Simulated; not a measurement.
System: MgZrN$_{2}$, space group I4_1/amd (No. 141), 8 atoms in the primitive cell, relaxed with r2SCAN; a = 4.457 Å, c = 9.210 Å (tetragonal axes). Starting point: PBE, built-in PAW set, no spin polarisation, no spin-orbit coupling, 4×4×4 k mesh, 420 eV cutoff, fixed occupations. Many-body step: G0W0 with empty bands 273, screening cutoff 120 eV and frequency treatment contour deformation.

In PBE the smallest gap over these k points is 0.60 eV, with direct gaps of 0.60 eV at Γ, 1.94 eV at Z and 2.79 eV at N.

> What does G0W0 give?

Over the k points that were corrected, the smallest gap goes from 0.60 eV in PBE (direct at Γ) to 1.20 eV in G0W0 (direct at Γ), a change of +0.60 eV (+100 %). Counted from the valence top, the lowest empty level moves by +0.60 eV at Γ, +0.62 eV at Z and +0.77 eV at N; over the 6 points that were corrected the shifts run from +0.60 to +0.93 eV: a spread of 0.33 eV on a mean of 0.71 eV, so one scissor shift doesn't describe this level. Only two empty levels a point were corrected, so a higher one could drop under them. The top filled level also moves against the valence top, by −0.09 eV at X. The quasiparticle weight (renormalisation factor) lies between 0.73 and 0.79 for the top filled and first empty levels.

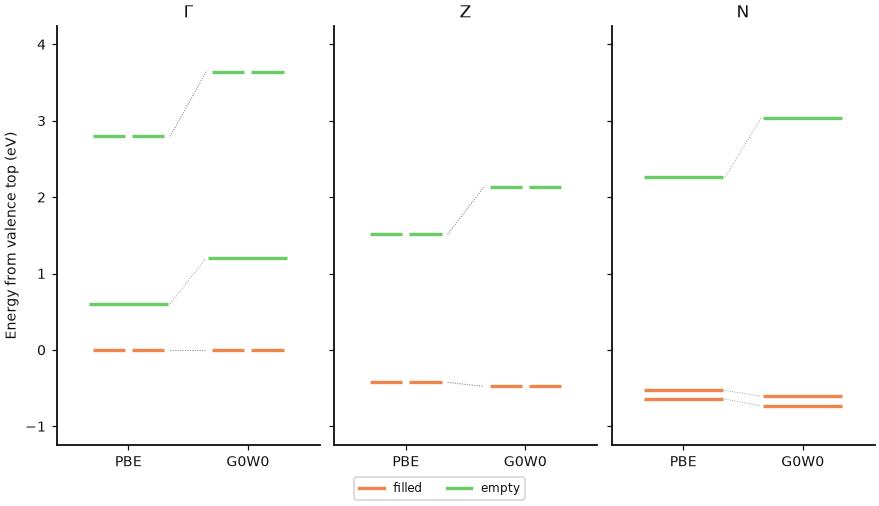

Levels at Γ, Z and N in PBE and in G0W0, each set counted from its own valence top. Degenerate partners of corrected states are drawn at the same energy. In reduced coordinates of the cell that was run, Z is (0.5, 0.5, −0.5) and N is (0, 0.5, 0).

```
k point  PBE direct gap (eV)  G0W0 direct gap (eV)
      Γ                 0.60                  1.21
      Z                 1.94                  2.61
      N                 2.79                  3.64
```

The k mesh is coarse (spacing up to 0.50 Å⁻¹), so the values aren't converged. The GW screening of so narrow a gap isn't settled on this k mesh. The cell was built by a generator and needn't be a form met in nature. Bands, cutoffs and mesh are finite, so these values aren't at the basis limit.
